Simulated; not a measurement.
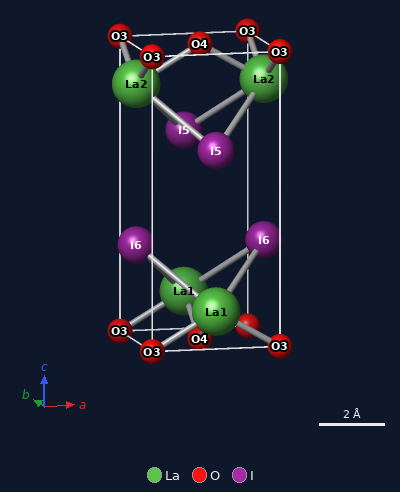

*The input geometry (ball-and-stick view of the cell of the calculation, seen slightly off an axis; atoms are numbered from 1 in the order of the input). An atom can appear more than once, as a periodic image.*

Geometry relaxation of LaIO (part 1 of 2)

System: LaIO (P4/nmm, 6 atoms in the cell).
Method: DFT PBEsol, scalar-relativistic, plane waves, PAW, no spin polarisation.

The structure was built on a prototype by a generator; it need not be a known phase. It belongs to a series of runs on one base structure; here: Eu -> La on all its sites, cell and atoms relaxed. Figures and captions count atoms from 1; the log counts them from 0 in places.

**Input file**
```yaml
crystal:
  lattice:
    - [4.1079839629, 0.0, 0.0]
    - [0.0, 4.1079839629, 0.0]
    - [0.0, 0.0, 9.3173809727]
  atoms:
    - { symbol: La, position: [0.5, 0.0, 0.1270505515] }
    - { symbol: La, position: [0.0, 0.5, 0.8729494485] }
    - { symbol: O, position: [0.0, 0.0, 0.0] }
    - { symbol: O, position: [0.5, 0.5, 0.0] }
    - { symbol: I, position: [0.5, 0.0, 0.6728922274] }
    - { symbol: I, position: [0.0, 0.5, 0.3271077726] }
basis:
  ecutwfc: 420
kpoints:
  mp_grid: { grid: [6, 6, 4] }
hamiltonian:
  xc: pbesol
scf:
  occupations: { method: gaussian, width: 0.02 }
output:
  forces: true
  stress: true
  eigenvalues: true
relax:
  adjacent_minimum: "off"
  f_tol: 0.01
  max_steps: 50
  cell: { stress_tol: 0.1 }
```

Machine: 8 threads of Arm Neoverse V2, 24 GiB of memory available, shared host.

Launch command:
```bash
dft run input.yaml --threads 8 --pin off --max-ram 14336MiB --backend cpu --events-out ev --progress --plain --runs-dir out
```

**Log**
```
Engine: dft, aarch64-unknown-linux-gnu
Pseudopotentials: kind: paw
Pseudopotential: La, paw, valence charge 11, recommended cutoff 420 eV (normal), La.paw
Pseudopotential: O, paw, valence charge 6, recommended cutoff 420 eV (normal), O.paw
Pseudopotential: I, paw, valence charge 17, recommended cutoff 420 eV (normal), I.paw
Functional definition: PBEsol
  exchange = pbesol_x
  correlation = pbesol_c
Crystal: 6 atoms, lattice volume = 157.236 Å³
Basis set: ecut = 420 eV, 3079 PW (Γ), exchange–correlation on 60×60×128 points (8 copies of the dense FFT grid, shifted against one another)
Bands: 41, of which v1, the nominal top of the filled ones, is band 34 counted from 1 (33 counted from 0)
Symmetry: 16 space group operations
Space group: P4/nmm (ITA 129), of the structure as read, at distance tolerance 5.4e-5 Å
k-points: 30 of 144
Non-local potential: La, projectors of the file, l = 0: 3, l = 1: 2, l = 2: 2, l = 3: 3
Non-local potential: O, projectors of the file, l = 0: 2, l = 1: 2, l = 2: 1
Non-local potential: I, projectors of the file, l = 0: 2, l = 1: 2, l = 2: 2, l = 3: 2
PAW form: soft (Blöchl's): semilocal exchange-correlation on the pseudo side does not see the compensation charge
PAW frozen core: La, regenerated for the run's functional, and the local potential with it (the file was generated under x = pbe(κ = 0.804, μ = 0.2195149727645171), c = pbe(β = 0.06672455060314922))
PAW frozen core: O, regenerated for the run's functional, and the local potential with it (the file was generated under x = pbe(κ = 0.804, μ = 0.2195149727645171), c = pbe(β = 0.06672455060314922))
PAW frozen core: I, regenerated for the run's functional, and the local potential with it (the file was generated under x = pbe(κ = 0.804, μ = 0.2195149727645171), c = pbe(β = 0.06672455060314922))
PAW one-centre angular grid: La, 590 points (default); XC on 64 Gauss nodes
PAW one-centre angular grid: O, 110 points (default); XC on 64 Gauss nodes
PAW one-centre angular grid: I, 590 points (default); XC on 64 Gauss nodes
Initial density: superposition of atomic densities (neutral atoms: chi_scale 0, normalization atom), corrected by the library's trained network
Initial wavefunctions: pseudopotential atomic-orbital guess
Functional: x = pbesol(κ = 0.804, μ = 0.12345679012345678), c = pbesol(β = 0.046)
SCF iter   1: F=—  HF=-28320.705957 eV  |F-HF|=—  |Δ(HF+E_count)|=         —  Δρ=9.73e-3  dr2=1.30e-1  ethr=1.77e-3  ⟨swp⟩=9.2  Hψ=5858  notcnv=0
preconditioner: auto → Resta (q_TF=auto, 2.373 Å⁻¹)  ε∞=4.0  [insulator: Δε(μ)=3.129 eV  Ē_g=11.355 eV  σ=0.020 eV  W_gap=1.00  n_scr=38 (ndim 8)  ℏωp=19.6 eV  f_vac=0.062  D(μ)=0.00/eV (n_scr^D=0)  ε∞_Penn≈4.0]
SCF iter   2: F=—  HF=-28320.683494 eV  |F-HF|=—  |Δ(HF+E_count)|=   2.25e-2  Δρ=4.18e-3  dr2=2.37e-2  ethr=1.91e-4  ⟨swp⟩=4.4  Hψ=2519  notcnv=0  defer=74
SCF iter   3: F=—  HF=-28320.679201 eV  |F-HF|=—  |Δ(HF+E_count)|=   4.29e-3  Δρ=1.23e-3  dr2=1.85e-3  ethr=3.49e-5  ⟨swp⟩=3.8  Hψ=2183  notcnv=0  defer=74
SCF iter   4: F=—  HF=-28320.679791 eV  |F-HF|=—  |Δ(HF+E_count)|=   5.90e-4  Δρ=1.79e-4  dr2=6.15e-5  ethr=2.72e-6  ⟨swp⟩=2.4  Hψ=1728  notcnv=0  defer=74
SCF iter   5: F=—  HF=-28320.679771 eV  |F-HF|=—  |Δ(HF+E_count)|=   1.94e-5  Δρ=6.73e-5  dr2=1.19e-5  ethr=9.04e-8  ⟨swp⟩=2.0  Hψ=2250  notcnv=0  defer=74
SCF iter   6: F=—  HF=-28320.679768 eV  |F-HF|=—  |Δ(HF+E_count)|=   3.06e-6  Δρ=1.69e-5  dr2=4.90e-7  ethr=1.75e-8  ⟨swp⟩=2.0  Hψ=2176  notcnv=0  defer=74
SCF iter   7: F=-28320.679769 eV  HF=-28320.679769 eV  |F-HF|=4.99e-8  |Δ(HF+E_count)|=   8.82e-7  Δρ=4.45e-6  dr2=5.36e-8  ethr=1.47e-10  ⟨swp⟩=15.2  Hψ=6911  notcnv=0
SCF 1 converged in 7 iterations: F = -28320.679769 eV  dr2 = 5.36e-8
  greatest PAW one-centre occupation: 0.999 electrons in one spin orbital (limit 2), on the I atom at site 5 (counted from 0), in its partial waves of l = 2
relax step   1: F+E_penalty+E_count = -28320.67976906 eV  Δ(F+E_penalty+E_count) = +0.000e0 eV  max|allowed force component| = 3.126e-2 eV/Å  Δτ_max = 0.0000 Å  P = +0.048 GPa  Ω = 157.236 Å³  (7 SCF iters, dr2 threshold 1.00e-7 eV, accepted)
Crystal: 6 atoms, lattice volume = 157.124 Å³
Basis set: ecut = 420 eV, 3071 PW (Γ), exchange–correlation on 60×60×128 points (8 copies of the dense FFT grid, shifted against one another)
Initial density: handed on by an earlier stage of this run
Initial wavefunctions: those handed on with the density
iter 1 solved again at ethr=4.71e-7 eV; its pass at ethr=3.10e-3 eV (dr2=3.21e-4 eV) is discarded
SCF iter   1: F=—  HF=-28320.680161 eV  |F-HF|=—  |Δ(HF+E_count)|=         —  Δρ=4.80e-4  dr2=3.26e-4  ethr=4.71e-7  ⟨swp⟩=2.9  Hψ=7707  notcnv=0
preconditioner: auto → Resta (q_TF=auto, 2.373 Å⁻¹)  ε∞=4.0  [insulator: Δε(μ)=3.192 eV  Ē_g=11.441 eV  σ=0.020 eV  W_gap=1.00  n_scr=38 (ndim 8)  ℏωp=19.6 eV  f_vac=0.053  D(μ)=0.00/eV (n_scr^D=0)  ε∞_Penn≈4.0]
SCF iter   2: F=—  HF=-28320.680104 eV  |F-HF|=—  |Δ(HF+E_count)|=   5.71e-5  Δρ=2.21e-4  dr2=5.84e-5  ethr=4.71e-7  ⟨swp⟩=2.0  Hψ=1824  notcnv=0
SCF iter   3: F=—  HF=-28320.680046 eV  |F-HF|=—  |Δ(HF+E_count)|=   5.77e-5  Δρ=1.15e-4  dr2=1.67e-5  ethr=8.58e-8  ⟨swp⟩=2.0  Hψ=1865  notcnv=0
SCF iter   4: F=—  HF=-28320.680046 eV  |F-HF|=—  |Δ(HF+E_count)|=   3.14e-7  Δρ=2.22e-5  dr2=5.82e-7  ethr=2.46e-8  ⟨swp⟩=2.0  Hψ=1778  notcnv=0
SCF iter   5: F=-28320.680046 eV  HF=-28320.680046 eV  |F-HF|=2.52e-8  |Δ(HF+E_count)|=   3.86e-7  Δρ=3.92e-6  dr2=2.84e-8  ethr=8.98e-11  ⟨swp⟩=8.1  Hψ=6812  notcnv=0
SCF 2 converged in 5 iterations: F = -28320.680046 eV  dr2 = 2.84e-8
relax step   2: F+E_penalty+E_count = -28320.68004629 eV  Δ(F+E_penalty+E_count) = -2.772e-4 eV  max|allowed force component| = 4.992e-2 eV/Å  Δτ_max = 0.0057 Å  P = -0.110 GPa  Ω = 157.124 Å³  energy of the carried Pulay correction = +1.172e-4 eV  (5 SCF iters, dr2 threshold 6.11e-8 eV, accepted)
Crystal: 6 atoms, lattice volume = 156.802 Å³
iter 1 solved again at ethr=5.52e-7 eV; its pass at ethr=3.10e-3 eV (dr2=3.76e-4 eV) is discarded
SCF iter   1: F=—  HF=-28320.680821 eV  |F-HF|=—  |Δ(HF+E_count)|=         —  Δρ=3.53e-4  dr2=4.52e-4  ethr=5.52e-7  ⟨swp⟩=2.2  Hψ=7620  notcnv=0
preconditioner: auto → Resta (q_TF=auto, 2.374 Å⁻¹)  ε∞=4.0  [insulator: Δε(μ)=3.184 eV  Ē_g=11.442 eV  σ=0.020 eV  W_gap=1.00  n_scr=38 (ndim 8)  ℏωp=19.7 eV  f_vac=0.052  D(μ)=0.00/eV (n_scr^D=0)  ε∞_Penn≈4.0]
SCF iter   2: F=—  HF=-28320.680721 eV  |F-HF|=—  |Δ(HF+E_count)|=   1.00e-4  Δρ=1.35e-4  dr2=3.20e-5  ethr=5.52e-7  ⟨swp⟩=2.0  Hψ=2130  notcnv=0
SCF iter   3: F=—  HF=-28320.680665 eV  |F-HF|=—  |Δ(HF+E_count)|=   5.61e-5  Δρ=7.44e-5  dr2=7.33e-6  ethr=4.71e-8  ⟨swp⟩=2.8  Hψ=2203  notcnv=0
SCF iter   4: F=—  HF=-28320.680665 eV  |F-HF|=—  |Δ(HF+E_count)|=   4.47e-7  Δρ=3.74e-5  dr2=1.55e-6  ethr=1.08e-8  ⟨swp⟩=2.0  Hψ=1756  notcnv=0
SCF iter   5: F=-28320.680665 eV  HF=-28320.680665 eV  |F-HF|=2.49e-8  |Δ(HF+E_count)|=   2.27e-7  Δρ=1.03e-5  dr2=1.53e-7  ethr=2.29e-10  ⟨swp⟩=7.6  Hψ=6392  notcnv=0
SCF 3 converged in 5 iterations: F = -28320.680665 eV  dr2 = 1.53e-7
relax step   3: F+E_penalty+E_count = -28320.68066485 eV  Δ(F+E_penalty+E_count) = -6.186e-4 eV  max|allowed force component| = 1.178e-2 eV/Å  Δτ_max = 0.0068 Å  P = -0.054 GPa  Ω = 156.802 Å³  energy of the carried Pulay correction = +4.556e-4 eV  (5 SCF iters, dr2 threshold 1.56e-7 eV, accepted)
Crystal: 6 atoms, lattice volume = 156.360 Å³
iter 1 solved again at ethr=6.37e-7 eV; its pass at ethr=3.10e-3 eV (dr2=4.33e-4 eV) is discarded
SCF iter   1: F=—  HF=-28320.681410 eV  |F-HF|=—  |Δ(HF+E_count)|=         —  Δρ=3.79e-4  dr2=5.27e-4  ethr=6.37e-7  ⟨swp⟩=2.0  Hψ=7643  notcnv=0
preconditioner: auto → Resta (q_TF=auto, 2.375 Å⁻¹)  ε∞=4.0  [insulator: Δε(μ)=3.178 eV  Ē_g=11.443 eV  σ=0.020 eV  W_gap=1.00  n_scr=38 (ndim 8)  ℏωp=19.7 eV  f_vac=0.050  D(μ)=0.00/eV (n_scr^D=0)  ε∞_Penn≈4.0]
SCF iter   2: F=—  HF=-28320.681293 eV  |F-HF|=—  |Δ(HF+E_count)|=   1.16e-4  Δρ=1.59e-4  dr2=5.24e-5  ethr=6.37e-7  ⟨swp⟩=2.4  Hψ=2098  notcnv=0
SCF iter   3: F=—  HF=-28320.681237 eV  |F-HF|=—  |Δ(HF+E_count)|=   5.65e-5  Δρ=6.83e-5  dr2=6.33e-6  ethr=7.71e-8  ⟨swp⟩=2.3  Hψ=1806  notcnv=0
SCF iter   4: F=—  HF=-28320.681234 eV  |F-HF|=—  |Δ(HF+E_count)|=   2.84e-6  Δρ=6.17e-5  dr2=5.17e-6  ethr=9.31e-9  ⟨swp⟩=2.0  Hψ=1889  notcnv=0
SCF iter   5: F=—  HF=-28320.681233 eV  |F-HF|=—  |Δ(HF+E_count)|=   8.94e-7  Δρ=9.45e-6  dr2=1.68e-7  ethr=7.60e-9  ⟨swp⟩=2.0  Hψ=1877  notcnv=0
SCF iter   6: F=—  HF=-28320.681233 eV  |F-HF|=—  |Δ(HF+E_count)|=   6.67e-8  Δρ=2.52e-6  dr2=9.75e-9  ethr=2.46e-10  ⟨swp⟩=2.1  Hψ=1873  notcnv=0
SCF iter   7: F=-28320.681233 eV  HF=-28320.681233 eV  |F-HF|=4.26e-10  |Δ(HF+E_count)|=   1.13e-8  Δρ=4.39e-7  dr2=5.12e-10  ethr=1.28e-11  ⟨swp⟩=7.5  Hψ=5573  notcnv=0
SCF 4 converged in 7 iterations: F = -28320.681233 eV  dr2 = 5.12e-10
relax step   4: F+E_penalty+E_count = -28320.68123319 eV  Δ(F+E_penalty+E_count) = -5.683e-4 eV  max|allowed force component| = 1.249e-3 eV/Å  Δτ_max = 0.0067 Å  P = -0.005 GPa  Ω = 156.360 Å³  energy of the carried Pulay correction = +9.213e-4 eV  (7 SCF iters, dr2 threshold 8.67e-9 eV, accepted)
Initial wavefunctions: pseudopotential atomic-orbital guess (no wavefunctions were taken with the density)
iter 1 solved again at ethr=7.93e-7 eV; its pass at ethr=3.10e-3 eV (dr2=5.39e-4 eV) is discarded
SCF iter   1: F=—  HF=-28320.680384 eV  |F-HF|=—  |Δ(HF+E_count)|=         —  Δρ=3.35e-5  dr2=2.48e-7  ethr=7.93e-7  ⟨swp⟩=4.8  Hψ=9327  notcnv=0
eigensolver tolerance schedule: the retry pair's looser diagonalisation over-reported the residual by 2171.88 of it (diagonalisation noise at 1.25 of the residual, at the tolerance the schedule requests for it); recorded, not acted on — ethr = c·dr2/N_el stays at c = 1.0e-1
preconditioner: auto → Resta (q_TF=auto, 2.375 Å⁻¹)  ε∞=4.0  [insulator: Δε(μ)=3.187 eV  Ē_g=11.447 eV  σ=0.020 eV  W_gap=1.00  n_scr=38 (ndim 8)  ℏωp=19.7 eV  f_vac=0.050  D(μ)=0.00/eV (n_scr^D=0)  ε∞_Penn≈4.0]
SCF iter   2: F=—  HF=-28320.680333 eV  |F-HF|=—  |Δ(HF+E_count)|=   5.02e-5  Δρ=1.65e-5  dr2=8.54e-8  ethr=3.65e-10  ⟨swp⟩=3.0  Hψ=2678  notcnv=0
SCF iter   3: F=—  HF=-28320.680334 eV  |F-HF|=—  |Δ(HF+E_count)|=   1.06e-7  Δρ=7.28e-6  dr2=1.28e-8  ethr=1.26e-10  ⟨swp⟩=2.0  Hψ=1647  notcnv=0
SCF iter   4: F=-28320.680334 eV  HF=-28320.680334 eV  |F-HF|=1.46e-11  |Δ(HF+E_count)|=   2.58e-8  Δρ=5.01e-7  dr2=1.90e-10  ethr=1.00e-12  ⟨swp⟩=7.3  Hψ=7080  notcnv=0
SCF 5 converged in 4 iterations: F = -28320.680334 eV  dr2 = 1.90e-10
relax step   5: F+E_penalty+E_count = -28320.68033353 eV  Δ(F+E_penalty+E_count) = +8.997e-4 eV  max|allowed force component| = 1.211e-3 eV/Å  Δτ_max = 0.0000 Å  P = -0.014 GPa  Ω = 156.360 Å³  stress off target by 3.71e-2 GPa  SCF on the basis re-selected at this cell (its energy is not comparable with the rows above)  (4 SCF iters)
```

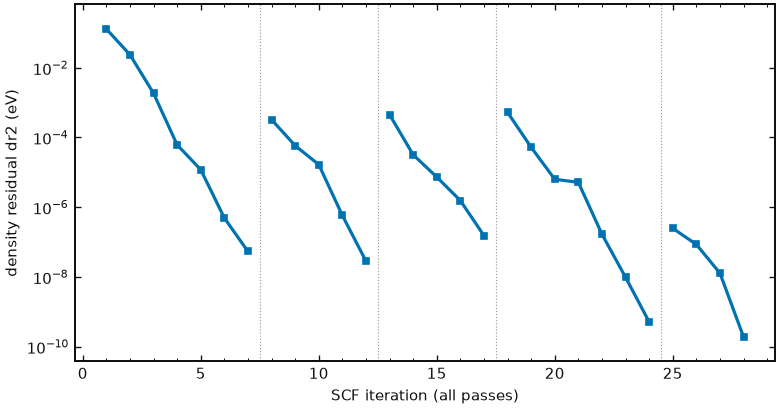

*Convergence of the self-consistent field: density residual dr2 against the SCF iteration. The dotted lines part the SCF passes of the relaxation: geometry steps, rejected trials and re-solves on a re-selected basis.*

The 5 passes take 4 to 7 iterations each, 28 in all.

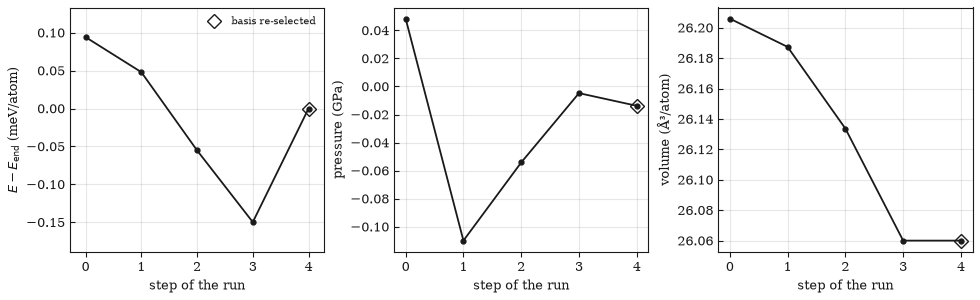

*Progress of the relaxation, step by step (the first geometry is step 0 here and step 1 in the log).*

The PBEsol cell relaxation behind this (6 atoms in its input) took 11 s on 8 threads of Arm Neoverse V2. The machine was shared, so the time is rough. The program was a development build.
